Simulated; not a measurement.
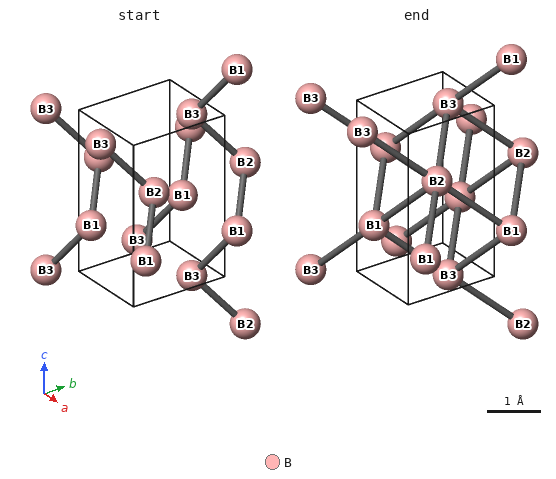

The structure of a crystal of B (built on the trigonal selenium_152 type) (coarse preliminary run) before (left) and after (right) a relaxation, at one scale.

Style: ball-and-stick. Shown: the cell of the calculation, slightly off an axis.

Case: trigonal selenium type (P3_121, No. 152).

Computed with an electronic-structure code, DFT r2SCAN, scalar-relativistic, plane waves, PAW.

The input:
```yaml
crystal:
  lattice:
    - [2.791248457, 0.0, 0.0]
    - [-1.3956242285, 2.417292072, 0.0]
    - [0.0, 0.0, 3.1667648111]
  atoms:
    - { symbol: B, position: [0.2254, 0.0, 0.3333333333] }
    - { symbol: B, position: [0.0, 0.2254, 0.6666666667] }
    - { symbol: B, position: [0.7746, 0.7746, 0.0] }
basis:
  ecutwfc: 500
kpoints:
  mp_grid: { grid: [9, 9, 6] }
hamiltonian:
  xc: r2scan
scf:
  occupations: { method: gaussian, width: 0.1 }
  lower_state_search: "off"
output:
  forces: true
  stress: true
  eigenvalues: true
relax:
  adjacent_minimum: "off"
  f_tol: 0.04
  max_steps: 70
  cell: { stress_tol: 0.4 }
```

Q: Describe what moved and what it gained.

A: The energy falls by 498 meV per atom in 6 accepted moves (8 points after the start). The largest force component goes from 4.5 to 0.00093 eV/Å. The pressure goes from 37.66 to −0.03 GPa. The line search rejected the trial step at point 6 of the run, counted from 0. The SCF was repeated once at an unchanged geometry on a basis and grid sized afresh for the cell, which shifted the energy by less than 0.05 meV per atom at most. The largest moves relative to the cell, 0.29 Å, are those of B1, B2 and B3. B1 goes along +a. The volume changes by −6.0 %, with a = b 2.791 → 2.629 Å (−5.8 %), c 3.167 → 3.356 Å (+6.0 %). Some distances before and after: B1–B2 1.517 → 1.890 Å, B1–B2 (another image) 2.196 → 1.883 Å. Bond angles that change, for instance: B2–B1–B3 103.1° → 91.5°. The space group, which depends on the tolerance, stays P3_121 (No. 152). The run took roughly 40 core-seconds on a shared host.
